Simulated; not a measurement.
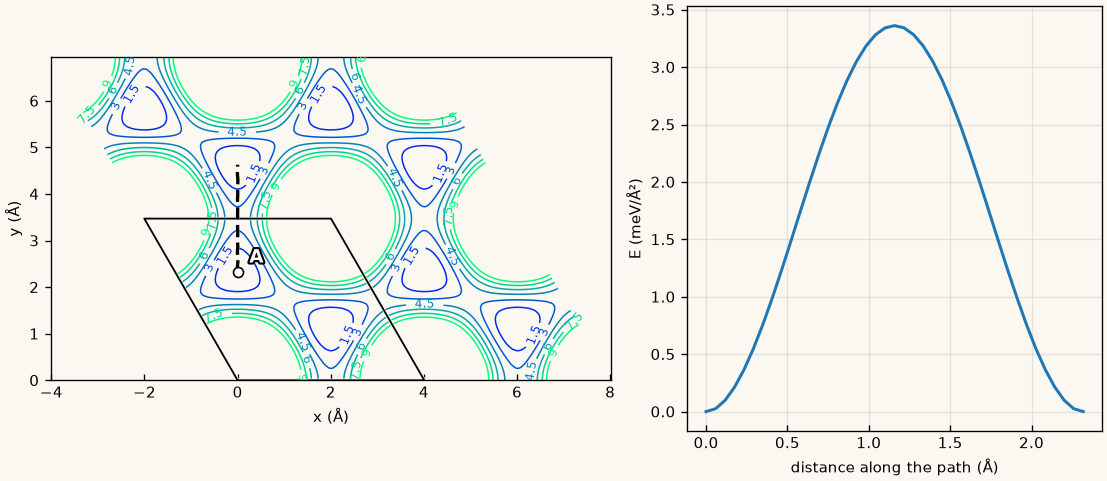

A bilayer of two BeTe sheets of the honeycomb type (4 atoms in the cell). 
- The upper layer of a bilayer is slid over the lower one; relaxed at each slide: nothing; the origin of the map has Be3 above Be1; the distance between the facing planes is held at 3.46 Å.
- Places are given modulo a cell vector. The map is drawn in real space over the plane of the slide.
- The scan uses a 9 × 9 grid; 12 points were computed and 69 follow by symmetry.
- Energies: meV/Å², counted from the lowest grid point.
- At a held distance the lowest stacking need not be the one that binds best once the distance relaxes.
- Computed with DFT PBE+D3(BJ), scalar-relativistic, plane waves, PAW. Settings: cutoff 420 eV, k-mesh 9×9×1, gaussian smearing 0.05 eV, no spin polarisation.

Drawn: contour lines labelled in meV/Å² (none above 9), a line along the lowest path, the outline of one cell of the 2 × 2 shown, the energy along the path at the right, the start A. Between grid points the surface is interpolated.

> Describe the path and its barrier.

The easiest path leads from the well at (3/9, 6/9) of the cell vectors to a well of about the same depth at (6/9, 3/9) of the cell vectors. Its highest point lies about 3.4 meV/Å² above the bottom of the first well on the interpolated surface, at about (0.50, 1.00) of the cell vectors. This is the barrier on the constrained surface; relaxing the other coordinates would change it.

Cost: the run behind this (4 atoms in its input) took 1.8 min (wall time) on one thread of Intel Xeon 6975P-C (Granite Rapids). The command was `dft run input.yaml --threads 1 --pin off --max-ram 3072MiB --backend cpu --events-out ev --progress --plain --runs-dir out`. The host was shared with other jobs. The program was a development build.
